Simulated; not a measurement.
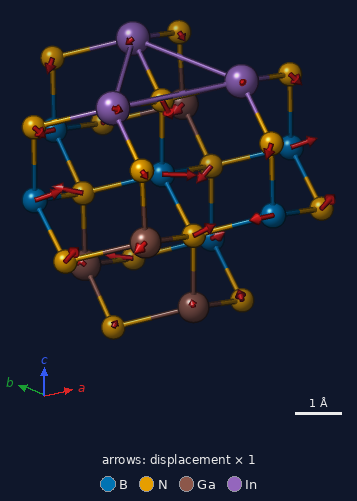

A relaxation of a crystal of InGaBN$_{3}$ (a generated structure, set up in P1) (coarse preliminary run). The starting structure is drawn; red arrows show the displacements (the part carried along by the change of the cell is left out), at their true length.

A ball-and-stick model of the atoms within 4.2 Å of the atom that moves most (axes of the cell of the calculation), seen from a free direction.

Case: elements placed on the zinc blende lattice with like neighbours.

Computed with DFT PBE, scalar-relativistic, plane waves, PAW. Settings: plane-wave cutoff 420 eV; k-point mesh 3 × 3 × 2; occupations gaussian; smearing width 0.1 eV; mesh shifted by (0, 0, 0.5); no spin polarisation; cell and atoms relaxed; force threshold 0.04 eV/Å; at most 50 steps.

What did the optimiser do to the structure, and how much energy did it gain?

The largest move relative to the cell is that of a B atom, 0.79 Å roughly along [1 −1 0]. Largest moves by element: B 0.79 Å, N 0.73 Å, Ga 0.42 Å, In 0.27 Å. Cell: a 6.107 → 6.859 Å (+12.3 %), b 6.107 → 6.612 Å (+8.3 %), c 7.480 → 7.625 Å (+1.9 %), α 90.0° → 93.1°, β 90.0° → 86.8°, γ 120.0° → 123.6°. Volume +19.0 %. Among the contacts that change: B–N 1.878 → 3.523 Å, B–N 1.878 → 3.266 Å, B–N 1.860 → 3.162 Å, B–N 1.860 → 3.103 Å. Near contacts open, among them: B–N (1.86 → 3.10 Å), B–N (1.86 → 3.16 Å), B–N (1.88 → 3.27 Å), B–N (1.88 → 3.52 Å). Among the angles between lasting bonds that change: B–N–In 109.8° → 131.3°, In–N–In 110.2° → 89.3°, B–N–B 109.2° → 129.9°. The space group stays P1 (No. 1). Over 16 accepted moves (18 points after the start) the energy falls by 863 meV per atom. Largest force component: 6.5 eV/Å at the start, 0.012 eV/Å at the end. Pressure: 42.50 GPa at the start and 0.01 GPa at the end. At 2 points the geometry stayed and the basis and grid were re-selected for the new cell (energy shift of 15.6 meV per atom at most each time).

Cost: the PBE cell relaxation behind this (24 atoms in its input) took 3.6 min of wall time on 4 threads of Arm Neoverse V2, with a peak memory of 1 GiB. The command was `dft run input.yaml --threads 4 --pin off --max-ram 9216MiB --backend cpu --events-out ev --progress --plain --runs-dir out`. The host was shared with other jobs. The program was a development build.
